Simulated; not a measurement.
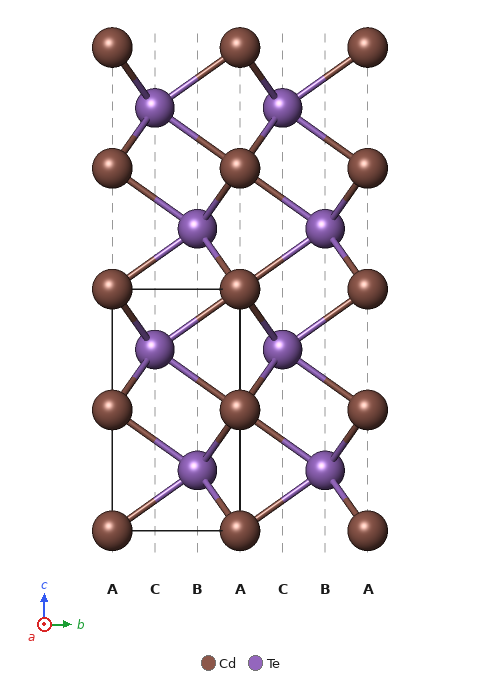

Projection along an edge of the hexagonal mesh, stacking direction c upwards. The dashed lines mark the three columns A (0, 0), B (1/3, 2/3) and C (2/3, 1/3). The sequence starts with the first layer at or above the cell's origin.

CdTe (space group P6_3/mmc, No. 194). Coordinates: the input geometry of an electronic-structure calculation (not necessarily at equilibrium); the starting structure was generated, so it need not be a known form of this composition.

Give the sequence of layers in one repeat, with element and column.

Cd(A) – Te(B) – Cd(A) – Te(C) (four layers in 7.07 Å).

How are the Te layers alone stacked?

Te layers alone: BC, the hexagonal close-packed type.

Which positions between or in the Te layers do the other atoms fill?

Cd: two octahedral sites in each hexagonal cell.

Heights of the layers:

```json
{"layer": "1", "atoms (column)": "Cd(A)", "height (Å)": "0.00", "to next (Å)": "1.77"}
{"layer": "2", "atoms (column)": "Te(B)", "height (Å)": "1.77", "to next (Å)": "1.77"}
{"layer": "3", "atoms (column)": "Cd(A)", "height (Å)": "3.54", "to next (Å)": "1.77"}
{"layer": "4", "atoms (column)": "Te(C)", "height (Å)": "5.30", "to next (Å)": "1.77"}
```

Run time: the PBE single point behind this (4 atoms in its input) took 1.5 s (wall time) on 4 threads of Intel Xeon Platinum 8259CL (Skylake/Cascade Lake). The command was `dft run input.yaml --threads 4 --pin off --max-ram 3686MiB --backend cpu --events-out ev --progress --plain --runs-dir out`. The host was shared, so the time is rough. The program was a development build.
